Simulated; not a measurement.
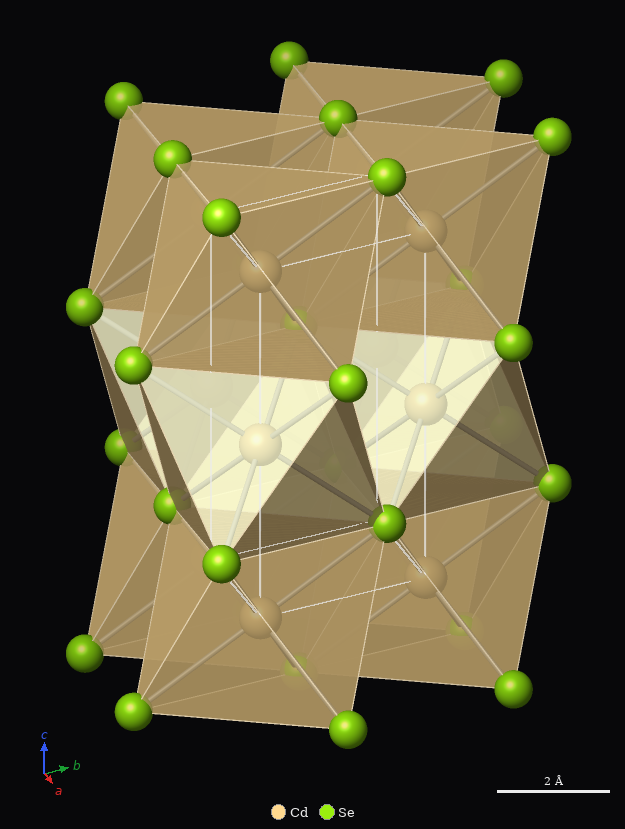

We look at a polyhedral model of the crystal slightly off an axis. The edges of the conventional unit cell are marked. Some atoms of the next cells are drawn as well.

CdSe, nickel arsenide (NiAs) type, space group P6_3/mmc (No. 194), a = 4.019 Å, b = 4.019 Å, c = 6.430 Å, α = 90.00°, β = 90.00°, γ = 120.00°. The structure comes from a structure type filled with these elements by a generator (whether the compound takes this form wasn't checked). The cell was then strained or its atoms displaced on purpose. The program was used for an electronic-structure calculation on it.

This one geometry was computed with an electronic-structure code (DFT, plane waves, PAW) at three levels of theory: r2SCAN, PBE and HSE06. It was relaxed with r2SCAN and then strained.

> Which level gives the highest pressure at this volume, and what does that say about its equilibrium volume?

Highest: PBE (4.5 GPa), which points to the largest equilibrium volume. Lowest, with the smallest volume: r2SCAN (2.7 GPa) and HSE06 (2.7 GPa). Levels within 0.5 GPa of each other can't be told apart.

> How does the band gap change with the level of theory?

PBE: a gap of 0.07 eV, indirect; r2SCAN: a gap of 0.71 eV, indirect; HSE06: a gap of 0.97 eV, indirect.

> Collect the results in a table.

| level | cutoff (eV) | k-mesh of the run's cell | gap (eV) | pressure (GPa) |
| --- | --- | --- | --- | --- |
| r2SCAN | 500 | 12×12×4 | 0.71 | 2.7 |
| PBE | 420 | 12×12×4 | 0.07 | 4.5 |
| HSE06 | 420 | 6×6×4 | 0.97 | 2.7 |

Gaps are taken on the k-mesh, the band path or extra points of each run.

Wall time of the runs with 4 atoms in the input: PBE single point, 5.5 s; r2SCAN single point, 14 s; HSE06 single point, 2.8 min. They ran on 4 threads (processor not recorded). This isn't a like-for-like benchmark. The program was a development build.
